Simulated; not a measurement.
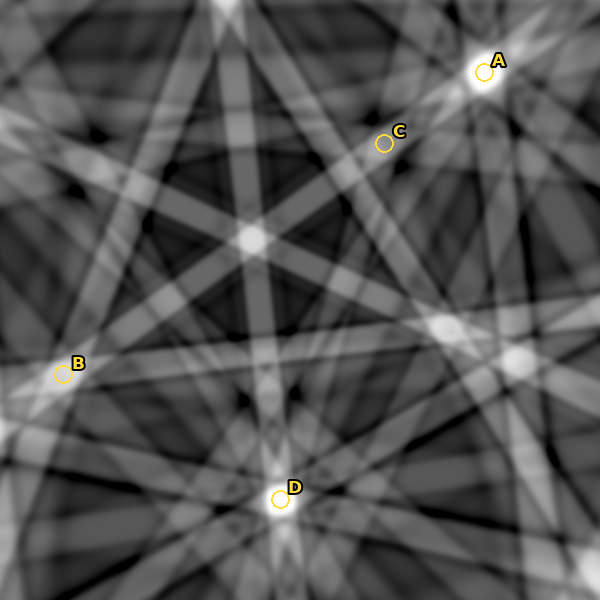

Simulated Kikuchi (electron backscatter) pattern at 10 kV: kinematic bands of width 2θ(Bragg) in gnomonic projection, seen from the camera side; the frame spans ±37° from its centre. Crystal: Mn, space group I-43m (No. 217), a = 8.485 Å. Structure: the geometry relaxed with the program, DFT PBEsol, scalar-relativistic, plane waves, PAW.

Pole A is [101] and pole B is [131].

Index the poles C and D.

C is [313], 13.3° from A and 51.5° from B. D is [011], 60.0° from A and 31.5° from B.

Which band joins A and B, and how wide is it?

It comes from the planes common to both zones. The strongest order is 3 0 -3 with d = 2.000 Å, so the band is 2θ = 3.5° wide (λ = 0.1220 Å). Other orders of the same planes (5 0 -5) lie on the same centre line with other widths.
